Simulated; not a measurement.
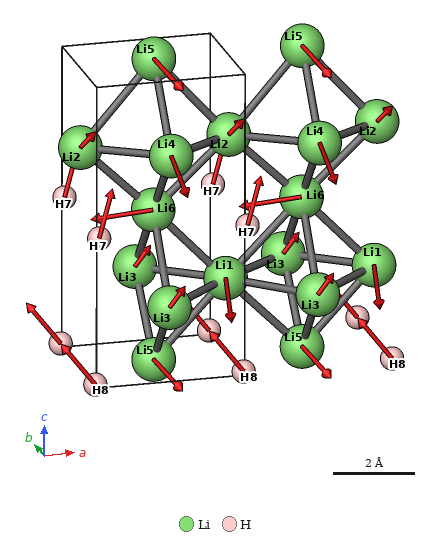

A relaxation of crystalline Li3H (built on the Cu3Au (L1_2)_221 type) (coarse preliminary run). The starting structure is drawn; red arrows show the displacements (the part carried along by the change of the cell is left out), at their true length.

The picture is a ball-and-stick view of the cell of the calculation, repeated 2 × 1 × 1 with one cell outlined, seen slightly off an axis.

The calculation used DFT PBE, scalar-relativistic, plane waves, PAW.

The input:
```yaml
crystal:
  lattice:
    - [3.7992620635, 0.062068139, 0.0298024136]
    - [0.062068139, 3.8182568572, -0.0066329073]
    - [0.0596048273, -0.0132658146, 7.7443861566]
  atoms:
    - { symbol: Li, position: [-0.0136884884, 0.4963056241, 0.2552195796] }
    - { symbol: Li, position: [0.0027704363, 0.4811685058, 0.7343285605] }
    - { symbol: Li, position: [0.4910621309, -0.00439516, 0.2471175273] }
    - { symbol: Li, position: [0.5066885512, 0.0161341064, 0.7476045525] }
    - { symbol: Li, position: [0.5026667875, 0.5012607082, 0.0050053937] }
    - { symbol: Li, position: [0.4991701299, 0.5038597785, 0.5022904975] }
    - { symbol: H, position: [0.0170075261, -0.0029991303, 0.497351931] }
    - { symbol: H, position: [-0.0056770735, 0.0086655672, 1.0110819579] }
basis:
  ecutwfc: 420
kpoints:
  mp_grid: { grid: [6, 6, 4] }
hamiltonian:
  xc: pbe
scf:
  occupations: { method: gaussian, width: 0.1 }
output:
  forces: true
  stress: true
  eigenvalues: true
relax:
  adjacent_minimum: "off"
  f_tol: 0.015
  max_steps: 120
  cell: { stress_tol: 0.15 }
```

Run as
```bash
dft run input.yaml --threads 1 --pin off --max-ram 2560MiB --backend cpu --events-out ev --progress --plain --runs-dir out
```

**What happened in the run?**

Li6 moves most relative to the cell: 1.59 Å roughly along −a. By element the largest moves are Li 1.59 Å, H 1.38 Å. The drawn cell changes as follows: a 3.800 → 4.107 Å (+8.1 %), b 3.819 → 3.017 Å (−21.0 %), c 7.745 → 9.481 Å (+22.4 %), α 90.2° → 90.0°, β 89.1° → 90.0°, γ 88.1° → 90.0°; the volume changes by +4.6 %. Some distances before and after: Li1–Li6 2.641 → 5.065 Å, Li2–Li6 2.645 → 4.915 Å, Li3–Li5 2.655 → 4.446 Å, Li4–Li5 2.805 → 4.331 Å. New near contacts form: Li1–H8 (2.65 → 1.81 Å), Li1–H8 (2.73 → 1.81 Å), Li3–H8 (2.63 → 1.80 Å), Li5–H8 (2.61 → 1.80 Å). Near contacts open: Li1–Li6 (2.64 → 5.06 Å). Bond angles that change, for instance: Li4–Li2–Li6 125.6° → 62.1°, Li2–Li4–Li6 119.2° → 179.9°, Li2–Li4–Li6 119.7° → 179.9°. The space group (tolerance 0.01 Å) goes from P1 (No. 1) to Pmm2 (No. 25). After 19 accepted moves (23 points after the start) the energy has fallen by 326 meV per atom. The largest force component goes from 0.37 to 0.0015 eV/Å. Pressure: 0.96 GPa at the start and 0.03 GPa at the end. The line search rejected the trial steps at points 17, 19 of the run, counted from 0. At 2 points the geometry stayed and the basis and grid were re-selected for the new cell (energy shift of 1.9 meV per atom at most each time).

The PBE cell relaxation behind this (8 atoms in its input) took 6.8 min of wall time on one thread of Arm Neoverse V1, with a peak memory of 0.44 GiB. The host was shared with other jobs. The program was a development build.
